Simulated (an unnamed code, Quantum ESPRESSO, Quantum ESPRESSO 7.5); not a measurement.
# H-SiC-F chair, 1 layer: biaxial strain by an ASE script

How do the band edges of H-SiC-F chair, 1 layer move against the vacuum when the sheet is stretched?

Program: Quantum ESPRESSO 7.5. Level of theory: plane-wave DFT, PBE, GBRV ultrasoft pseudopotentials (geometry by the unnamed code with PAW datasets; geometry under PBE). Results are calculated unless marked as measured.

## (1) The structure

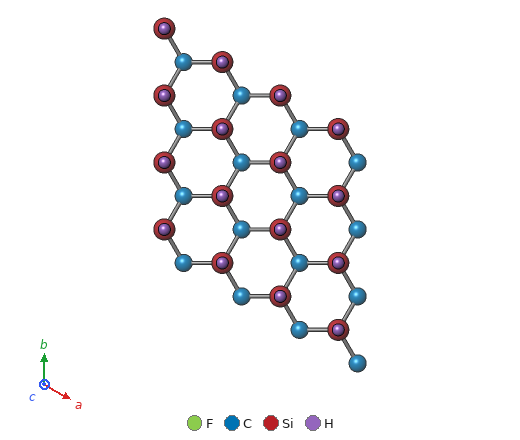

The cell as given, from above (fluorine green, carbon blue, silicon red, hydrogen purple). 4×4×1 cells are drawn. F lies hidden behind other atoms in this view.

The cell holds 4 atoms: 1 F, 1 C, 1 Si and 1 H. Cell: a = 3.086 Å, b = 3.086 Å, c = 18.373 Å, α = 90.0°, β = 90.0°, γ = 120.0°. Vacuum lies along c.

This sheet is a model structure: its symmetry is held, and its stability is not tested here.

## (2) Geometry from the unnamed code

A relaxation in the unnamed code fixes the structure of this slab for the runs on it.

Input file input.yaml:

```yaml
crystal:
  lattice:
    - [3.0855, 0.0, 0.0]
    - [-1.54275, 2.6721213834, 0.0]
    - [0.0, 0.0, 18.3733333333]
  atoms:
    - { symbol: F, position: [0.6666666667, 0.3333333333, 0.4082002903] }
    - { symbol: C, position: [0.6666666667, 0.3333333333, 0.4805878084] }
    - { symbol: Si, position: [0.3333333333, 0.6666666667, 0.5145137881] }
    - { symbol: H, position: [0.3333333333, 0.6666666667, 0.5917997097] }
kpoints:
  mp_grid: { grid: [12, 12, 1] }
hamiltonian:
  xc: pbe
scf:
  occupations: { method: fermi_dirac, width: 0.05 }
  convergence: { dr2_threshold: 1.0e-08 }
efield:
  axis: 3
  dipole_correction: true
  ramp_position: 0.97
  ramp_width: 0.04
relax:
  f_tol: 0.01
  cell: { fix: [c, alpha, beta] }
output:
  write_potential: true
  write_density: true
  volumetric_format: npy
```

Command:

```console
$ dft run input.yaml --threads 2 --pin off --max-ram 4096MiB --backend cpu --events-out ev --progress --plain --runs-dir out
```

Numbers of over 12 decimals in the logs are rounded to 6 here.

Output:

```text
Warning: relax.cell: scf.convergence.dr2_threshold = 1e-8 eV is looser than the 4e-10 eV advised for a relaxation that steers and ends on the stress (1e-10 eV for each atom of the cell: 4). What an SCF threshold leaves in a stress goes as its square root, and in the free energy as the threshold itself, and one threshold admits the most on a small cell: [figures from the program's tests cut] Set scf.convergence.dr2_threshold to 4e-10 eV or tighter. The threshold is an SCF's pass mark: one that does not reach it within its budget of iterations ends unconverged, or closes short of it on a stop that the run arms, and scf.convergence.dr2_threshold's page says what that costs each kind of run
Engine: dft, aarch64-unknown-linux-gnu
Pseudopotentials: kind: paw
Pseudopotential: F, paw, valence charge 7, recommended cutoff 420 eV (normal), F.paw
Pseudopotential: C, paw, valence charge 4, recommended cutoff 420 eV (normal), C.paw
Pseudopotential: Si, paw, valence charge 4, recommended cutoff 420 eV (normal), Si.paw
Pseudopotential: H, paw, valence charge 1, recommended cutoff 420 eV (normal), H.paw
Functional definition: PBE
  parameter kappa = 0.804
  parameter beta = 0.066725
  exchange = pbe_x(kappa = kappa, mu = beta*pi^2/3)
  correlation = pbe_c(beta = beta)
Crystal: 4 atoms, lattice volume = 151.485 Å³
Basis set: ecut = 420 eV, 2941 PW (Γ), exchange–correlation on 48×48×250 points (8 copies of the dense FFT grid, shifted against one another)
Bands: 12, of which v1, the nominal top of the filled ones, is band 8 counted from 1 (7 counted from 0)
Symmetry: 6 space group operations
Space group: P3m1 (ITA 156), of the structure as read, at distance tolerance 5.3e-5 Å
k-points: 19 of 144 (time reversal used)
Non-local potential: F, projectors of the file, l = 0: 2, l = 1: 2, l = 2: 1
Non-local potential: C, projectors of the file, l = 0: 2, l = 1: 2, l = 2: 1
Non-local potential: Si, projectors of the file, l = 0: 2, l = 1: 2, l = 2: 2
Non-local potential: H, projectors of the file, l = 0: 2, l = 1: 1
PAW form: soft (Blöchl's): semilocal exchange-correlation on the pseudo side does not see the compensation charge
PAW one-centre angular grid: F, 110 points (default); XC on 64 Gauss nodes
PAW one-centre angular grid: C, 110 points (default); XC on 64 Gauss nodes
PAW one-centre angular grid: Si, 110 points (default); XC on 64 Gauss nodes
PAW one-centre angular grid: H, 110 points (default); XC on 64 Gauss nodes
Initial density: superposition of atomic densities (neutral atoms: chi_scale 0, normalization atom), corrected by the library's trained network
Initial wavefunctions: pseudopotential atomic-orbital guess
Functional: x = pbe(κ = 0.804, μ = 0.219515), c = pbe(β = 0.066725)
SCF iter   1: F=—  HF=-1709.511238 eV  |F-HF|=—  |Δ(HF+E_count)|=         —  Δρ=5.92e-3  dr2=1.02e-1  ethr=1.77e-3  p=0.053 e·Å  D=6.37e-2 V/Å  ΔV_dip=-1.17 eV  dr2_dipole=1.27e-2  V_vac-E_F(+/−)=3.40/4.57 eV  ⟨swp⟩=8.2  Hψ=1837  notcnv=0
efield: sawtooth ramp at fractional position 0.9700 (set: `efield.ramp_position`, or a place that a band, a saddle search or an elastic batch's reference lends), width 0.0400; the density the first Hamiltonian is built on has a dipole p = 0.053 e·Å; the dipole correction subtracts the counter field D = 6.37e-2 V/Å, which shifts the + side's vacuum level by -1.17 eV against the − side's; the planar-averaged density in the ramp window peaks in size at 2.3e-5 e/Å³
preconditioner: auto → none  [insulator: Δε(μ)=2.569 eV  Ē_g=12.099 eV  σ=0.050 eV  W_gap=1.00  n_scr=10 (ndim 8)  ℏωp=11.3 eV  f_vac=0.680  D(μ)=0.00/eV (n_scr^D=0)  ε∞_Penn≈1.9]
SCF iter   2: F=—  HF=-1709.517269 eV  |F-HF|=—  |Δ(HF+E_count)|=   6.03e-3  Δρ=8.10e-3  dr2=1.46e-1  ethr=6.39e-4  p=0.126 e·Å  D=1.51e-1 V/Å  ΔV_dip=-2.77 eV  dr2_dipole=2.29e-2  V_vac-E_F(+/−)=2.82/5.59 eV  ⟨swp⟩=3.5  Hψ=674  notcnv=0
SCF iter   3: F=—  HF=-1709.484856 eV  |F-HF|=—  |Δ(HF+E_count)|=   3.24e-2  Δρ=1.88e-3  dr2=2.60e-3  ethr=6.39e-4  p=0.086 e·Å  D=1.03e-1 V/Å  ΔV_dip=-1.90 eV  dr2_dipole=2.27e-6  V_vac-E_F(+/−)=3.30/5.20 eV  ⟨swp⟩=2.8  Hψ=498  notcnv=0
SCF iter   4: F=—  HF=-1709.485118 eV  |F-HF|=—  |Δ(HF+E_count)|=   2.61e-4  Δρ=6.57e-4  dr2=4.72e-4  ethr=1.63e-5  p=0.089 e·Å  D=1.06e-1 V/Å  ΔV_dip=-1.95 eV  dr2_dipole=1.63e-5  V_vac-E_F(+/−)=3.34/5.29 eV  ⟨swp⟩=2.5  Hψ=507  notcnv=0
SCF iter   5: F=—  HF=-1709.485284 eV  |F-HF|=—  |Δ(HF+E_count)|=   1.66e-4  Δρ=1.15e-4  dr2=1.28e-5  ethr=2.95e-6  p=0.088 e·Å  D=1.05e-1 V/Å  ΔV_dip=-1.94 eV  dr2_dipole=4.07e-7  V_vac-E_F(+/−)=3.39/5.33 eV  ⟨swp⟩=2.8  Hψ=412  notcnv=0
SCF iter   6: F=—  HF=-1709.485352 eV  |F-HF|=—  |Δ(HF+E_count)|=   6.79e-5  Δρ=3.65e-5  dr2=9.61e-7  ethr=7.98e-8  p=0.088 e·Å  D=1.05e-1 V/Å  ΔV_dip=-1.93 eV  dr2_dipole=5.00e-10  V_vac-E_F(+/−)=3.40/5.33 eV  ⟨swp⟩=2.3  Hψ=403  notcnv=0
SCF iter   7: F=—  HF=-1709.485335 eV  |F-HF|=—  |Δ(HF+E_count)|=   1.67e-5  Δρ=6.75e-6  dr2=4.56e-8  ethr=6.01e-9  p=0.088 e·Å  D=1.05e-1 V/Å  ΔV_dip=-1.93 eV  dr2_dipole=3.94e-9  V_vac-E_F(+/−)=3.40/5.33 eV  ⟨swp⟩=2.0  Hψ=402  notcnv=0
SCF iter   8: F=-1709.485335 eV  HF=-1709.485335 eV  |F-HF|=4.93e-9  |Δ(HF+E_count)|=   1.27e-7  Δρ=1.78e-6  dr2=2.62e-9  ethr=6.25e-11  p=0.088 e·Å  D=1.05e-1 V/Å  ΔV_dip=-1.93 eV  dr2_dipole=3.17e-11  V_vac-E_F(+/−)=3.40/5.33 eV  ⟨swp⟩=10.0  Hψ=1572  notcnv=0
SCF 1 converged in 8 iterations: F = -1709.485335 eV  dr2 = 2.62e-9
  greatest PAW one-centre occupation: 0.933 electrons in one spin orbital (limit 2), on the F atom at site 0 (counted from 0), in its partial waves of l = 0
relax step   1: F+E_penalty+E_count = -1709.48533502 eV  Δ(F+E_penalty+E_count) = +0.000e0 eV  max|allowed force component| = 3.685e0 eV/Å  Δτ_max = 0.0000 Å  P = +4.016 GPa  Ω = 151.485 Å³  fix = [c, alpha, beta]  reactions: c +8.005 GPa  (8 SCF iters, accepted)
Crystal: 4 atoms, lattice volume = 154.635 Å³
Basis set: ecut = 420 eV, 2977 PW (Γ), exchange–correlation on 48×48×250 points (8 copies of the dense FFT grid, shifted against one another)
Initial density: handed on by an earlier stage of this run
Initial wavefunctions: those handed on with the density
iter 1 solved again at ethr=3.66e-4 eV; its pass at ethr=3.10e-3 eV (dr2=5.85e-2 eV) is discarded
SCF iter   1: F=—  HF=-1709.696266 eV  |F-HF|=—  |Δ(HF+E_count)|=         —  Δρ=1.02e-2  dr2=5.90e-2  ethr=3.66e-4  p=0.090 e·Å  D=1.05e-1 V/Å  ΔV_dip=-1.93 eV  dr2_dipole=1.58e-3  V_vac-E_F(+/−)=3.39/5.32 eV  ⟨swp⟩=1.0  Hψ=1960  notcnv=0
[...]
relax step   8: F+E_penalty+E_count = -1709.73923382 eV  Δ(F+E_penalty+E_count) = +2.451e-4 eV  max|allowed force component| = 3.182e-3 eV/Å  Δτ_max = 0.0007 Å  P = +0.009 GPa  Ω = 158.747 Å³  energy of the carried Pulay correction = -4.700e-4 eV  fix = [c, alpha, beta]  reactions: c +0.005 GPa  (6 SCF iters, accepted)
iter 1 solved again at ethr=9.06e-7 eV; its pass at ethr=3.10e-3 eV (dr2=1.45e-4 eV) is discarded
SCF iter   1: F=—  HF=-1709.739692 eV  |F-HF|=—  |Δ(HF+E_count)|=         —  Δρ=3.46e-5  dr2=1.31e-7  ethr=9.06e-7  p=0.113 e·Å  D=1.29e-1 V/Å  ΔV_dip=-2.36 eV  dr2_dipole=1.32e-10  V_vac-E_F(+/−)=3.84/6.20 eV  ⟨swp⟩=3.5  Hψ=2508  notcnv=0
efield: sawtooth ramp at fractional position 0.9700 (set: `efield.ramp_position`, or a place that a band, a saddle search or an elastic batch's reference lends), width 0.0400; the density the first Hamiltonian is built on has a dipole p = 0.113 e·Å; the dipole correction subtracts the counter field D = 1.29e-1 V/Å, which shifts the + side's vacuum level by -2.36 eV against the − side's; the planar-averaged density in the ramp window peaks in size at 7.3e-6 e/Å³
eigensolver tolerance schedule: the retry pair's looser diagonalisation over-reported the residual by 1107.62 of it (diagonalisation noise at 0.48 of the residual, at the tolerance the schedule requests for it); recorded, not acted on — ethr = c·dr2/N_el stays at c = 1.0e-1
preconditioner: auto → none  [insulator: Δε(μ)=2.692 eV  Ē_g=11.240 eV  σ=0.050 eV  W_gap=1.00  n_scr=10 (ndim 8)  ℏωp=11.0 eV  f_vac=0.679  D(μ)=0.00/eV (n_scr^D=0)  ε∞_Penn≈2.0]
SCF iter   2: F=—  HF=-1709.739735 eV  |F-HF|=—  |Δ(HF+E_count)|=   4.28e-5  Δρ=1.65e-5  dr2=4.25e-8  ethr=8.18e-10  p=0.113 e·Å  D=1.29e-1 V/Å  ΔV_dip=-2.36 eV  dr2_dipole=5.39e-10  V_vac-E_F(+/−)=3.84/6.20 eV  ⟨swp⟩=3.3  Hψ=502  notcnv=0
SCF iter   3: F=—  HF=-1709.739789 eV  |F-HF|=—  |Δ(HF+E_count)|=   5.46e-5  Δρ=8.18e-6  dr2=3.23e-8  ethr=2.66e-10  p=0.113 e·Å  D=1.29e-1 V/Å  ΔV_dip=-2.36 eV  dr2_dipole=4.55e-9  V_vac-E_F(+/−)=3.84/6.20 eV  ⟨swp⟩=3.5  Hψ=483  notcnv=0
iter 4 met the thresholds in force, and the SCF goes on: an eigenvalue changes by 29.96 meV, over its tolerance of 3.16 meV (output.eigenvalues, Limitations)
SCF iter   4: F=-1709.739813 eV  HF=-1709.739808 eV  |F-HF|=5.10e-6  |Δ(HF+E_count)|=   1.89e-5  Δρ=2.65e-6  dr2=9.01e-9  ethr=6.25e-11  p=0.113 e·Å  D=1.29e-1 V/Å  ΔV_dip=-2.36 eV  dr2_dipole=2.18e-9  V_vac-E_F(+/−)=3.84/6.20 eV  ⟨swp⟩=11.3  Hψ=1994  notcnv=0
iter 5 met the thresholds in force, and the SCF goes on: an eigenvalue changes by 7.22 meV, over its tolerance of 3.16 meV (output.eigenvalues, Limitations)
SCF iter   5: F=-1709.739813 eV  HF=-1709.739812 eV  |F-HF|=1.13e-6  |Δ(HF+E_count)|=   3.98e-6  Δρ=8.50e-7  dr2=3.86e-10  ethr=5.63e-11  p=0.113 e·Å  D=1.29e-1 V/Å  ΔV_dip=-2.36 eV  dr2_dipole=6.38e-11  V_vac-E_F(+/−)=3.84/6.20 eV  ⟨swp⟩=9.7  Hψ=1742  notcnv=0
Mixer restart at iter 5: flushing history
SCF iter   6: F=-1709.739813 eV  HF=-1709.739813 eV  |F-HF|=3.52e-9  |Δ(HF+E_count)|=   1.13e-6  Δρ=1.18e-6  dr2=3.20e-9  ethr=2.41e-12  p=0.113 e·Å  D=1.29e-1 V/Å  ΔV_dip=-2.36 eV  dr2_dipole=5.23e-10  V_vac-E_F(+/−)=3.84/6.20 eV  ⟨swp⟩=8.3  Hψ=1718  notcnv=0
SCF 9 converged in 6 iterations: F = -1709.739813 eV  dr2 = 3.20e-9
relax step   9: F+E_penalty+E_count = -1709.73981307 eV  Δ(F+E_penalty+E_count) = -5.792e-4 eV  max|allowed force component| = 3.069e-3 eV/Å  Δτ_max = 0.0000 Å  P = +0.011 GPa  Ω = 158.747 Å³  fix = [c, alpha, beta]  reactions: c +0.005 GPa  stress off target by 1.48e-2 GPa on what of the cell is left free  SCF on the basis re-selected at this cell (its energy is not comparable with the rows above)  (6 SCF iters)
basis re-selected at this cell: Δ(F+E_penalty+E_count) = -5.792e-4 eV, ΔP = +0.003 GPa vs the last step (what re-selecting the basis moved, of the pressure what is left beyond the Pulay correction that the steps carried, after the strain that the cell walked since its last selection, with what the two solves' SCF thresholds leave and, on support functions, any second-order correction that the steps lacked; it is no m [...]
WARN: The output density's exchange-correlation potential varies sharply where the density is thin. Do not read a vacuum level from v_tot or v_xc, or from such a field of the output density. On a cell that repeats whose density bears no net charge and no dipole along the vacuum's axis use v_es (v_loc + v_h of the components); under efield.dipole_correction with no amplitude use v_es + v_field, which holds any externa [...]
SCF converged after 6 iterations
an eigenvalue changed by more than its tolerance at an iteration that met the thresholds in force, so the SCF went on 2 times, its first undamped step at iteration 5: the last check found none over its tolerance
Free energy (F): -1709.739813 eV
Harris-Foulkes:  -1709.739813 eV  (|F-HF|=3.52e-9)
Internal energy: -1709.739813 eV  (E = F + TS)
E sigma→0 (E₀):  -1709.739813 eV
Fermi energy:    -2.178204 eV
Dipole field:    D = 0.128674 V/Å  (p = 0.112884 e·Å, saw-weighted, corrected)
Work function:   Φ+ = 3.8360 eV   Φ− = 6.1998 eV
Levels:          The Fermi level and band energies are counted from a zero that moves with the ramp; work functions are not
--- Per-component energies (eV) ---
  E_band       = -180.366682
  E_kinetic    = 349.701797
  E_local      = -5911.467075  (includes V_loc(G=0)·N_el)
  E_nonlocal   = 127.149629
  E_hartree    = 2773.859738
  E_xc         = -191.459391
  E_vxc        = -219.389988  (∫ρ·V_xc dr)
  E_paw        = -812.507136  (= ΣΔE_a)
  E_vpaw       = -75.118366  (= ΣTr[D̂ρ^β])
  E_aug_tail   = 0.000798  (compensation charges beyond the density's cutoff)
  E_efield     = 0.007263  (sawtooth field / dipole correction)
  E_vefield    = 1.039077  (∫n·V_field dr)
  E_ewald      = 1954.974565
  E_smearing   = -0.000000  (= −TS)
  E_closure    = 0.000000  (closes the sum)
  Σ components = -1709.739813   (vs F -1709.739813, Δ=0.00e0)
--- Forces (eV/Å), atoms counted from 1 ---
  atom   1  F      0.00000000    -0.00000000     0.00061375
  atom   2  C      0.00000000    -0.00000000    -0.00068524
  atom   3  Si     0.00000000    -0.00000000    -0.00299684
  atom   4  H      0.00000000    -0.00000000     0.00306948
  max |Σ_I F_I| component: 1.15e-6 eV/Å
--- Stress (GPa, compression-positive) ---
        0.014825       0.000000       0.000000
        0.000000       0.014825      -0.000000
        0.000000      -0.000000       0.004675
  P = ⅓ Tr σ = 0.0114 GPa (0.114 kbar)
--- Band table (eV; the first three rows and the last of 19) ---
  k-point 0: bands = [... 4 lower, -7.8306, -7.7097, -3.5477, -3.5477, -0.8555, 1.0151, 2.4468, 3.4872]
  k-point 1: bands = [... 4 lower, -7.8681, -7.6265, -3.9718, -3.6605, -0.5968, 1.1724, 2.5897, 3.1373]
  k-point 2: bands = [... 4 lower, -7.9689, -7.5635, -4.8121, -3.9308, -0.1380, 1.4409, 2.5619, 3.1050]
  k-point 18: bands = [... 4 lower, -9.4430, -8.0613, -6.3855, -5.4287, 1.4460, 1.4674, 4.2579, 5.2832]
--- Relaxed structure (7 steps of the walk, 7 accepted, 2 SCFs on fresh bases) ---
  F+E_penalty+E_count = -1709.73981307 eV   max|allowed force component| = 3.069e-3 eV/Å   (the final SCF, on the basis selected at the relaxed cell)
  cell:  # Å, volume = 158.7469 Å³
    - [3.158591, 0, 0]
    - [-1.579295, 2.735420, 0]
    - [0, 0, 18.3733333333]
  atoms:
    - { symbol: F, position: [0.666667, 0.333333, 0.404115] }
    - { symbol: C, position: [0.666667, 0.333333, 0.481827] }
    - { symbol: Si, position: [0.333333, 0.666667, 0.513787] }
    - { symbol: H, position: [0.333333, 0.666667, 0.595373] }
```

It took 15 s on 2 threads of Arm Neoverse V2, shared host; peak memory 0.38 GiB; 29 s of CPU time.

The steps of the relaxation:

| step | energy less that of the first step (eV) | largest force component (eV/Å) | pressure (GPa) | volume (Å³) |
| --- | --- | --- | --- | --- |
| 1 | 0.0000 | 3.6852 | 4.02 | 151.48 |
| 2 | -0.1955 | 1.4909 | 1.53 | 154.64 |
| 3 | -0.2414 | 0.4532 | 0.15 | 158.80 |
| 4 | -0.2449 | 0.1118 | -0.06 | 158.45 |
| 5 | -0.2453 | 0.0251 | -0.03 | 158.37 |
| 6 | -0.2454 | 0.0012 | 0.00 | 158.25 |
| 7* | -0.2541 | 0.0014 | 0.09 | 158.25 |
| 8 | -0.2539 | 0.0032 | 0.01 | 158.75 |
| 9* | -0.2545 | 0.0031 | 0.01 | 158.75 |

Relaxation steps marked * repeat the geometry before them on a plane-wave basis chosen anew for their cell, so energy and pressure can jump there.

Forces are held to the 6 operations that the run works with; a distortion that breaks them can't arise in this run.

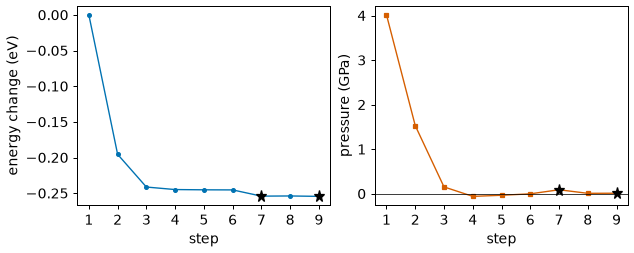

Energy and pressure along the relaxation. Stars mark steps on a basis chosen anew.

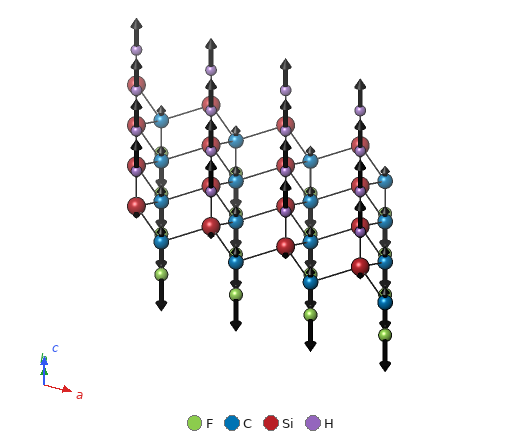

Displacements in the relaxation, exaggerated, measured against the changing cell; the longest in the cell stands for 0.08 Å. 4×4×1 cells are drawn.

| cell as run | before | after | change |
| --- | --- | --- | --- |
| a (Å) | 3.086 | 3.159 | +2.4 % |
| b (Å) | 3.086 | 3.159 | +2.4 % |

The atoms that moved most (Å, along periodic axes as changes of fractional coordinates times the final cell, across vacuum about the mean position):

| atom | dx | dy | dz | length |
| --- | --- | --- | --- | --- |
| F1 | 0.000 | 0.000 | -0.075 | 0.075 |
| H4 | 0.000 | 0.000 | 0.066 | 0.066 |
| C2 | 0.000 | 0.000 | 0.023 | 0.023 |
| Si3 | 0.000 | 0.000 | -0.013 | 0.013 |

The relaxed structure:

```xyz
4
Lattice="3.1586 0.0000 0.0000 -1.5793 2.7354 0.0000 0.0000 0.0000 18.3733" Properties=species:S:1:pos:R:3
F     1.5793    0.9118    7.4249
C     1.5793    0.9118    8.8528
Si    0.0000    1.8236    9.4400
H     0.0000    1.8236   10.9390
```

Read from the output:

* free energy: -1709.7398 eV
* Fermi energy: -2.178 eV
* gap by band count: 2.692 eV
* symmetry operations: 6
* dipole along the normal: 0.1129 e·Å
* vacuum level at the upper face over a Fermi level inside the gap: 3.836 eV
* vacuum level at the lower face over a Fermi level inside the gap: 6.200 eV

(Continued in part 2 of 2.)

[Logs are printed without paths, hosts, clocks, repeated set-up lines and the standing remarks that a program may print on its own settings, such as how far it seeks lower states.]

[Hosts, paths, dates, database ids (printed as entryN), source tags and the programs' standing remarks are cut or masked in the printed files.]

[Maps of the electrostatic potential energy from the unnamed code leave out the sawtooth potential of an applied field or a dipole correction, so their vacuum need not be flat; planar profiles and work functions include it.]
